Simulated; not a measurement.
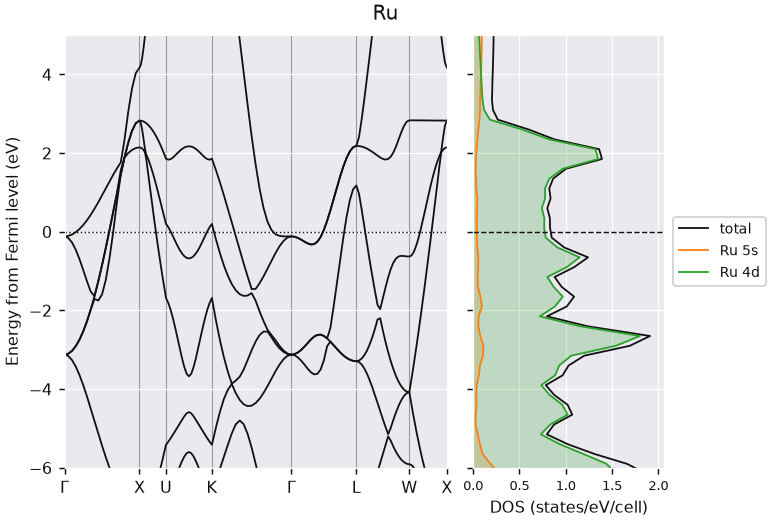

Band structure and density of states of Ru, space group Fm-3m, 1 atom in the cell. Computed with an electronic-structure code: DFT with PBEsol, PAW plane waves, no spin polarisation, 12×12×12 k mesh, 420 eV cutoff, Gaussian smearing of 0.01 eV. Energies are counted from the Fermi level. The path runs straight from each named point to the next. The partial curves are projected on Löwdin-orthogonalised atomic shells.

A metal: 4 bands cross the Fermi level along this path. Bands cross the Fermi level on every line of the path. The density of states at the Fermi level is about 0.84 per eV and cell (mean within 0.25 eV). By projected weight, the states within 0.3 eV of the Fermi level are Ru 4d almost alone.

The structure was built from a prototype or by substitution, so it need not be a known phase. The cell is at 50 GPa in this functional.

The run behind this took 4.3 s (wall time) on one thread (processor not recorded). The command was `dft run input.yaml --threads 1 --pin off --max-ram 2560MiB --backend cpu --events-out ev --progress --plain --runs-dir out`. The program was a development build.
